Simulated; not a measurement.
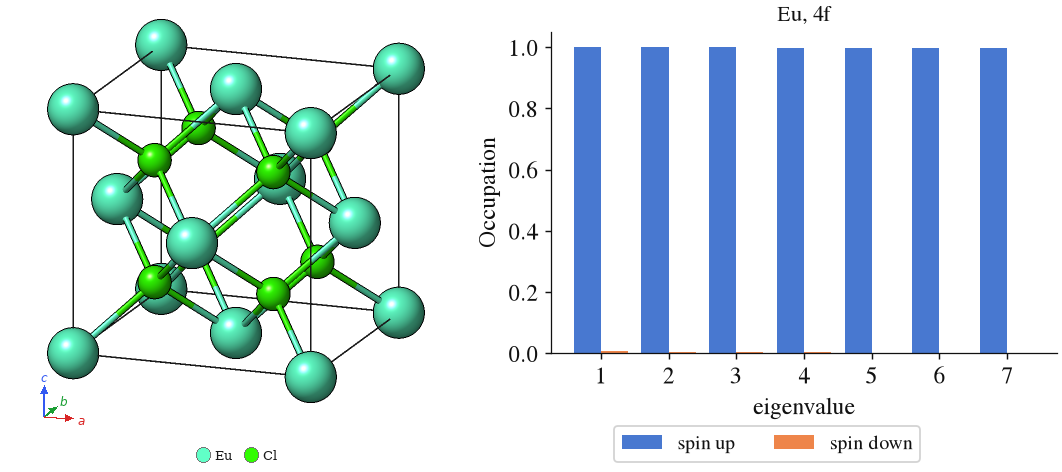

Eigenvalues of the local occupation matrix of the f shell (Löwdin-orthogonalised atomic projectors). The structure is drawn too.

System: EuCl2, space group Fm-3m, 3 atoms in the cell, fluorite type.

```xyz
3
Lattice="0.0000 3.5712 3.5712 3.5712 0.0000 3.5712 3.5712 3.5712 0.0000" Properties=species:S:1:pos:R:3 pbc="T T T"
Eu    0.0000    0.0000    0.0000
Cl    1.7856    1.7856    1.7856
Cl    5.3568    5.3568    5.3568
```

Method: DFT r2SCAN, scalar-relativistic, plane waves, PAW, spin-polarised, 5×5×5 k mesh, Gaussian smearing of 0.05 eV.

How many states of the shell are filled, counting eigenvalues over 0.6?

Counting eigenvalues over 0.6 as filled, Eu has 7 filled f states (f⁷), 7 up and 0 down; the eigenvalues sum to 7.0.

Start of the run: from atoms, default search. Such runs often end in metastable states, so this need not be the lowest one. Spin-orbit coupling is left out, which matters for Eu.

Cost: the run behind this (3 atoms in its input) took 8.4 s of wall time on 4 threads of Arm Neoverse N1, with a peak memory of 0.68 GiB. The host was shared with other jobs. The program was a development build.
